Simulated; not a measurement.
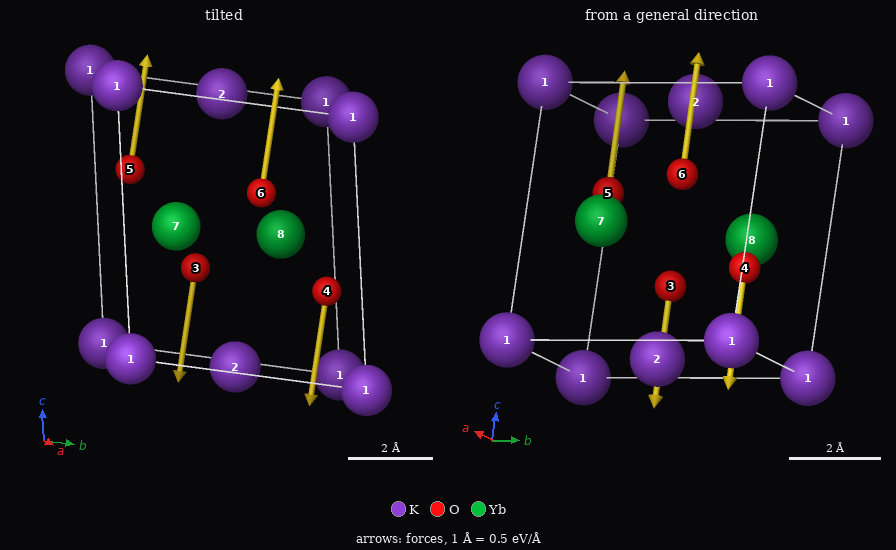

Structure drawing (spheres-only), viewed slightly off an axis and from a general direction. The cell (the run's own, in a reduced setting) is drawn as a box. The arrows are the computed forces on the atoms.

System: KYbO₂. Setup: unnamed code, DFT, PAW plane waves, r2SCAN; 500 eV cutoff, k-points about 0.36 Å⁻¹ apart, Fermi-Dirac smearing of 0.1 eV, collinear spins.

Question: Is this an equilibrium geometry?

Answer: No. The atoms still feel forces of up to about 1.2 eV/Å, far above a usual threshold of 0.01 to 0.03 eV/Å.

Question: Which atom has the biggest force on it?

Answer: All O atoms, about 1.2 eV/Å.

Note that this is a generated cell, made by putting these elements into a known structure type (the compound may or may not exist in this form), and that it hasn't been relaxed. It went into a calculation with the program.

Run time: the run behind this (8 atoms in its input) took 92 s of wall time on one thread (processor not recorded). The program was a development build.
